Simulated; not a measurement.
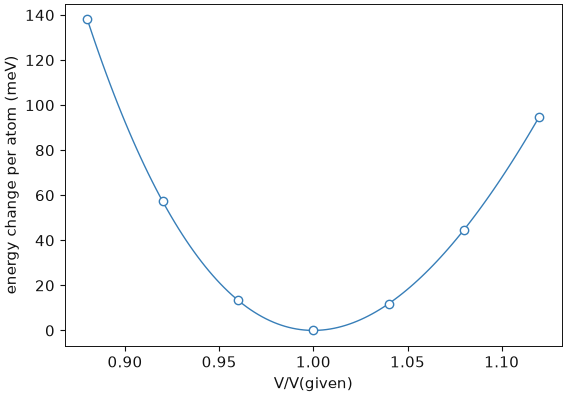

The picture above shows the energy change per atom against V/V(given) for C, space group Fd-3m (No. 227).

The given structure:
```yaml
crystal:
  lattice:
    - [0.00000, 1.77692, 1.77692]
    - [1.77692, 0.00000, 1.77692]
    - [1.77692, 1.77692, 0.00000]
  atoms:
    - { symbol: C, position: [0.50000, 0.50000, 0.50000] }
    - { symbol: C, position: [0.75000, 0.75000, 0.75000] }
```

Computed with an electronic-structure code: plane-wave DFT, scalar-relativistic PAW made under PBE with cores redone for the functional, no dispersion; the given relaxed cell is scaled uniformly, energy at zero smearing counts from the unscaled cell, pressure at the given Fermi-Dirac smearing is positive in compression. Level: PBEsol, no spin polarisation.

wave cutoff 420 eV; smearing width 0.05 eV; k mesh 13×13×13.

V(given) is 5.61 Å³/atom.

From this curve and the settings, what does the calculation give for the pressure at the same points?

The pressure falls from 72 GPa at V/V(given) 0.88 to −41 GPa at 1.12, and changes sign near 1.00.

| V/V(given) | pressure (GPa) |
| --- | --- |
| 0.88 | 72 |
| 0.92 | 44 |
| 0.96 | 20 |
| 1.00 | 0 |
| 1.04 | −16 |
| 1.08 | −30 |
| 1.12 | −41 |

Time and hardware: 7 timed runs behind this (PBEsol equation of state; inputs of 2 atoms) took 0.42 to 1.5 s of wall time each (median 0.44 s), on 2 threads (processor not recorded). The program was a development build.
